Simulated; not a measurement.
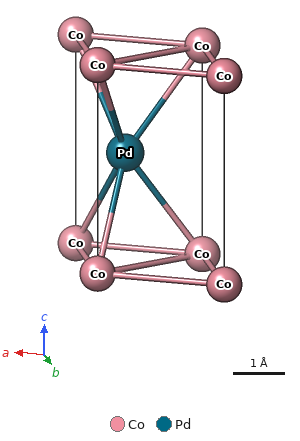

Lattice vibrations of a crystal of CoPd (a generated structure), space group P-6m2 (No. 187), at the zone centre. A ball-and-stick model of the cell of the calculation, seen from a free direction.

The calculation used an electronic-structure code, DFT PBE, scalar-relativistic, plane waves, PAW.

Input file:
```yaml
crystal:
  lattice:
    - [2.6953473131, 0.0, 0.0]
    - [-1.3476736565, 2.3342392451, 0.0]
    - [0.0, 0.0, 4.2639653537]
  atoms:
    - { symbol: Co, position: [0.0, 0.0, 0.0], spin: 2.19 }
    - { symbol: Pd, position: [0.6666666667, 0.3333333333, 0.5], spin: 0.37 }
basis:
  ecutwfc: 420
kpoints:
  mp_grid: { grid: [24, 24, 14] }
hamiltonian:
  xc: pbe
scf:
  occupations: { method: gaussian, width: 0.2 }
output:
  eigenvalues: true
  populations: true
magnetization:
  spin_polarized: true
phonons:
  method: dfpt
  eigenvectors: true
```

Launched with:
```bash
dft run input.yaml --threads 1 --pin off --max-ram 2560MiB --backend cpu --events-out ev --progress --plain --runs-dir out
```

The frequencies depend somewhat on the k-mesh and the smearing.

Question: List the optical modes.

Answer: The calculation's cell holds 2 atoms, so there are 3 optical modes, in 2 levels. The optical modes span E′ + A₂″. No level is unstable.

| level | symmetry | frequency (cm⁻¹) | activity |
| --- | --- | --- | --- |
| 1 | E′ | 131 | infrared- and Raman-active |
| 2 | A₂″ | 246 | infrared-active |

In this calculation the crystal has no gap, so free carriers would screen its infrared response.

The modes drawn as arrows (one member of each degenerate set):

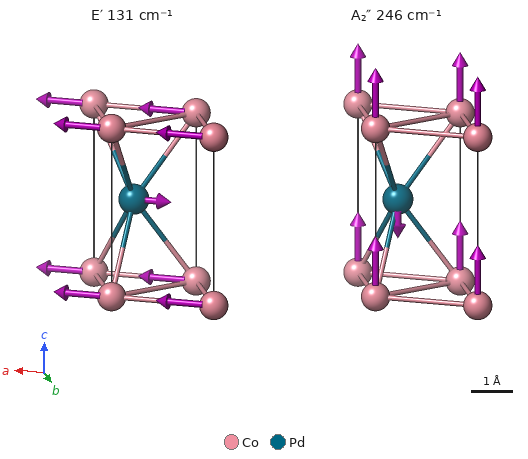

Run time: the PBE phonon run behind this took 39 min on one thread of Intel Xeon at 2.5 GHz (Skylake/Cascade Lake), with a peak memory of 2.4 GiB. The host was shared, and the program was a development build.
